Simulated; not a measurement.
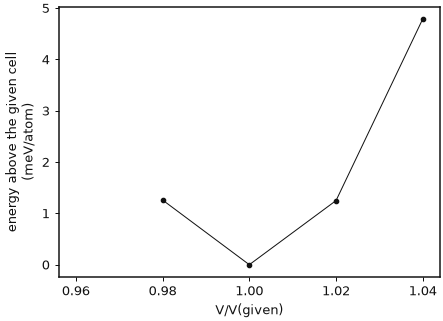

The picture above shows the energy above the given cell against V/V(given) for GdMg₃, space group Fm-3m (No. 225) (cell built by us, not taken from a database).

Structure:
```cif
data_structure
_symmetry_space_group_name_H-M 'P 1'
_symmetry_Int_Tables_number 1
_cell_length_a 5.0461
_cell_length_b 5.0461
_cell_length_c 5.0461
_cell_angle_alpha 60.000
_cell_angle_beta 60.000
_cell_angle_gamma 60.000
_cell_volume 90.85
loop_
_atom_site_label
_atom_site_type_symbol
_atom_site_fract_x
_atom_site_fract_y
_atom_site_fract_z
_atom_site_occupancy
Gd1 Gd 0.00000 0.00000 0.00000 1
Mg1 Mg 0.50000 0.50000 0.50000 1
Mg2 Mg 0.25000 0.25000 0.25000 1
Mg3 Mg 0.75000 0.75000 0.75000 1
```

Computed with an electronic-structure code: plane-wave density functional theory, PAW datasets, Gaussian smearing 0.05 eV: equation of state, the given zero-pressure cell scaled in volume with shape and atoms relaxed (as far as symmetry leaves them free). Level: PBEsol with D3(BJ), collinear spin. Hubbard U_eff: Gd 6 eV. The state reached is ferromagnetic.

- exact exchange fraction: 0
- fraction rule: fixed
- exchange screening: 0 1/Å
- wave cutoff: 420 eV
- k mesh: 6×6×6

V(given) is 22.71 Å³/atom.

The point at V/V(given) 0.96 is left out of the plot. What does the calculation give there?

```tsv
V/V(given)	energy above the given cell (meV/atom)
0.96	5.40
```

Caveats: filled bands differ between k-points; no spin-orbit coupling, which matters for these elements; state of the open shells carried from another run.

Run times: 5 of the runs behind this (inputs of 4 atoms) took 3.6 to 4.2 s of wall time each (median 4 s), on 4 threads of Arm Neoverse V1. Launch command: `dft run input.yaml --threads 4 --pin off --max-ram 6144MiB --backend cpu --events-out ev --progress --plain --runs-dir out`. The hosts were shared, so the times are rough. The program was a development build.
